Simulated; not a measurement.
Consider CsCu$_{2}$Br$_{3}$.

Input

```
crystal:
  lattice:
    - [4.0001894989, -2.6e-09, 0.0]
    - [-2.0000947471, 3.4642657273, 0.0]
    - [0.0, 0.0, 10.5344010726]
  atoms:
    - { symbol: Cs, position: [0.0, 0.0, 0.0] }
    - { symbol: Cu, position: [0.3333333333, 0.6666666667, 0.6396943901] }
    - { symbol: Cu, position: [0.6666666667, 0.3333333333, 0.3603056099] }
    - { symbol: Br, position: [0.3333333333, 0.6666666667, 0.2410123942] }
    - { symbol: Br, position: [0.6666666667, 0.3333333333, 0.7589876058] }
    - { symbol: Br, position: [0.0, 0.0, 0.5] }
kpoints:
  mp_grid: { grid: [6, 6, 2] }
hamiltonian:
  xc: r2scan
  dispersion: rvv10
scf:
  occupations: { method: fermi_dirac, width: 0.03 }
relax:
  f_tol: 0.01
  cell: {}
  max_steps: 120
output:
  write_density: true
  write_potential: true
  elf: true
  volumetric_format: npy
```

Command:

```sh
dft run input.yaml --threads 2 --pin off --max-ram 2211MiB --backend cpu --events-out ev --progress --plain --runs-dir out
```

Below, planes, directions and counts refer to the conventional cell (a = 4.02 Å, b = 4.02 Å, c = 10.74 Å, α = 90.00°, β = 90.00°, γ = 120.00°).

The fields are those of the run's last geometry, not of the input's.

Space group P-3m1; a cell that goes back to a database of computed crystals (as listed there, or changed since), not necessarily the ambient phase; started from the CaSm2S3-164 prototype, which need not be the ambient phase; computed without spin polarisation.

Computed with DFT, r2SCAN+rVV10, plane waves, PAW.

Q: What can the converged valence pseudo-density and electron localisation function tell about the bonding?

A: Cs–Br (3.46 Å): the density is about 0.1 e/Å³ at the midpoint; the ELF is about 0.05 at the midpoint; a largely ionic contact.
Cu–Br (2.75 Å): ρ is about 0.25 e/Å³ halfway, with its minimum of 0.22 e/Å³ about 1.2 Å from Cu; the ELF is about 0.35 at the midpoint and 0.10 at its lowest between the atoms.

Q: Does the calculation make it a metal, or give it a gap?

A: It is gapped, with a Kohn–Sham gap of 1.1 eV at the computed k-points, an upper bound to the gap of this method.

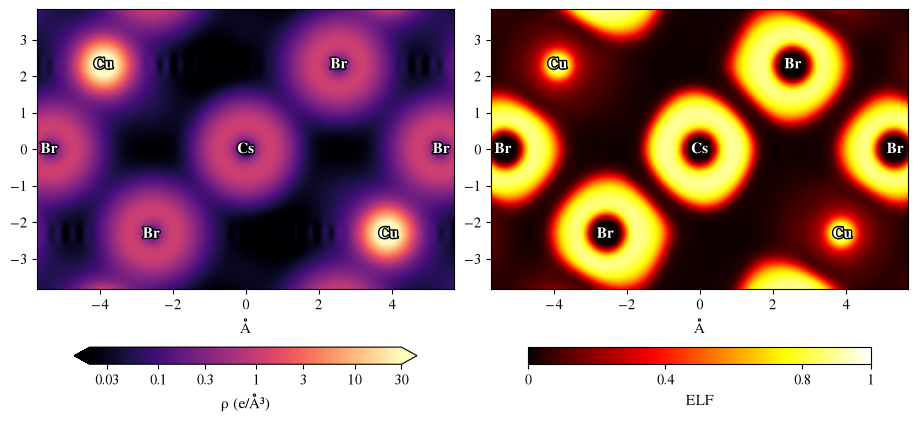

Computed valence pseudo-density and electron localisation function on the (110) plane of the conventional cell, in this order. 

Timing: the r2SCAN+rVV10 relaxation behind this (6 atoms in its input) took 91 s on 2 threads of Arm Neoverse V1, with a peak memory of 1 GiB. The host was shared, so the time is rough. The program was a development build.
